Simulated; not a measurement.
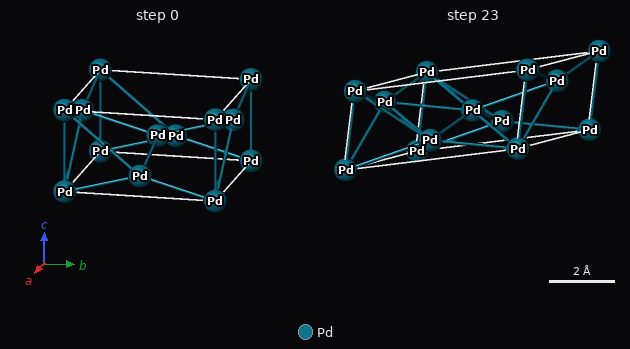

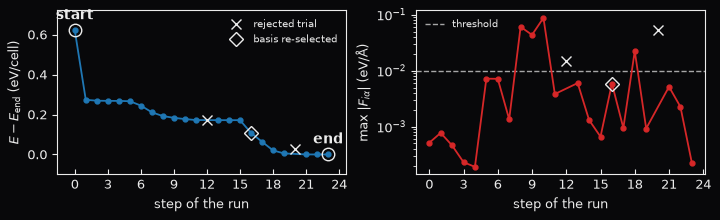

First and last geometry of a relaxation of crystalline Pd (a generated structure, set up in I4_1/amd), with the history of the run. Style: ball-and-stick. Shown: the conventional cell (2 times the calculation's cell), slightly off an axis. Lengths and directions refer to the drawn axes.

Phase: beta-Sn type.

Method: DFT, BLYP, plane waves (420 eV) with PAW, scalar-relativistic. (plane-wave cutoff 420 eV; k-point mesh 13 × 13 × 9; occupations fermi dirac; smearing width 0.05 eV; collinear spin; cell and atoms relaxed; force threshold 0.01 eV/Å; at most 60 steps)

Did the run converge, and what did it change?

The run was cut off at its time limit before the relaxation converged, so the last structure is only a point on the way. The energy falls by 0.622 eV per cell of the calculation in 20 accepted moves (23 points after the start). Largest force component: 0.00051 eV/Å at the start, 0.00023 eV/Å at the end. Pressure: 25.82 GPa at the start and 0.00 GPa at the end. The line search rejected the trial steps at points 12, 20 of the run, counted from 0. The SCF was repeated once at an unchanged geometry on a basis and grid sized afresh for the cell, which shifted the energy by 63.7 meV per cell of the calculation at most. The largest moves relative to the cell, 0.069 Å, are those of Pd atoms. The volume changes by +10.5 %, with a = b 4.837 → 5.439 Å (+12.4 %), c 2.641 → 2.748 Å (+4.0 %), α 90.0° → 75.6°, β 90.0° → 75.6°, γ 90.0° → 110.8°. Near-neighbour distances that change, for instance: Pd–Pd 3.666 → 2.774 Å, Pd–Pd 2.507 → 2.863 Å, Pd–Pd 3.126 → 2.872 Å, Pd–Pd 2.507 → 2.752 Å. New near contacts form: Pd–Pd (3.67 → 2.77 Å). The space group (tolerance 0.01 Å) goes from I4_1/amd (No. 141) to C2/c (No. 15). The program noted that the starting moments weren't kept.

| step | E − E(0), meV/atom | largest force component, eV/Å | pressure, GPa | volume, Å³/atom | note |
| --- | --- | --- | --- | --- | --- |
| 0 | 0.00 | 0.0005 | 25.82 | 15.450 |  |
| 1 | -174.03 | 0.0008 | 1.79 | 17.719 |  |
| 2 | -176.30 | 0.0005 | 0.47 | 17.910 |  |
| 3 | -176.69 | 0.0002 | -0.05 | 17.988 |  |
| 4 | -176.82 | 0.0002 | 0.06 | 17.968 |  |
| 5 | -177.54 | 0.0072 | 0.06 | 17.959 |  |
| 6 | -188.47 | 0.0072 | -0.14 | 17.883 |  |
| 7 | -205.37 | 0.0013 | -0.39 | 17.712 |  |
| 8 | -214.75 | 0.0607 | 0.03 | 17.405 |  |
| 9 | -219.17 | 0.0435 | 1.24 | 17.047 |  |
| 10 | -222.23 | 0.0878 | -0.47 | 16.899 |  |
| 11 | -224.74 | 0.0038 | 0.80 | 16.890 |  |
| 12 | -224.47 | 0.0146 | -0.88 | 17.009 | rejected |
| 13 | -224.98 | 0.0060 | -0.12 | 16.998 |  |
| 14 | -225.02 | 0.0013 | -0.01 | 16.972 |  |
| 15 | -225.02 | 0.0007 | 0.00 | 16.969 |  |
| 16 | -256.88 | 0.0059 | 3.51 | 16.969 | same geometry, new basis |
| 17 | -279.02 | 0.0009 | 2.22 | 17.009 |  |
| 18 | -300.70 | 0.0224 | 0.85 | 17.051 |  |
| 19 | -308.27 | 0.0009 | 1.50 | 16.884 |  |
| 20 | -296.30 | 0.0531 | -4.30 | 17.634 | rejected |
| 21 | -310.77 | 0.0052 | 0.10 | 17.055 |  |
| 22 | -310.84 | 0.0023 | -0.10 | 17.078 |  |
| 23 | -310.85 | 0.0002 | 0.00 | 17.064 |  |

Timing: the BLYP relaxation behind this (2 atoms in its input) was stopped at its time limit after 27 min of wall time on 2 threads (processor not recorded). The program was a development build.
